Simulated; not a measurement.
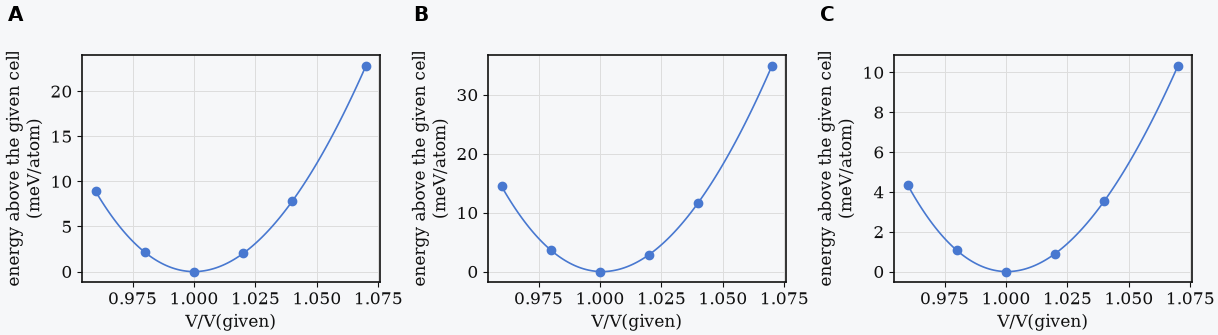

Each panel shows the energy above the given cell against V/V(given) for one of these solids: HfC, F-43m (No. 216), 15.9 Å³/atom; LaSb, F-43m (No. 216), 48.2 Å³/atom; TlBr, Pm-3m (No. 221), 31.9 Å³/atom.

How it was computed, with an electronic-structure code: plane-wave density functional theory, PAW datasets, Gaussian smearing 0.05 eV: equation of state, the given cell scaled in volume with shape and atoms relaxed at each volume (as far as symmetry leaves them free); third-order Birch-Murnaghan fit. Level: r2SCAN, no spin polarisation.

### Which panel belongs to which solid?

A is LaSb (energy above the given cell from 0.00 meV/atom to 22.84 meV/atom, V0 48.15 Å³/atom, B0 34.6 GPa); B is HfC (energy above the given cell from 0.00 meV/atom to 34.94 meV/atom, V0 15.88 Å³/atom, B0 164 GPa); C is TlBr (energy above the given cell from 0.00 meV/atom to 10.34 meV/atom, V0 31.93 Å³/atom, B0 24.6 GPa).

Cost: 18 of the runs behind this (r2SCAN single point; inputs of 2 atoms) took 0.83 to 31 s of wall time each (median 1.5 s), on 2 to 4 threads of Arm Neoverse V1 or Intel Xeon Platinum 8488C (Sapphire Rapids), where recorded. Some hosts were shared with other jobs. The program was a development build.
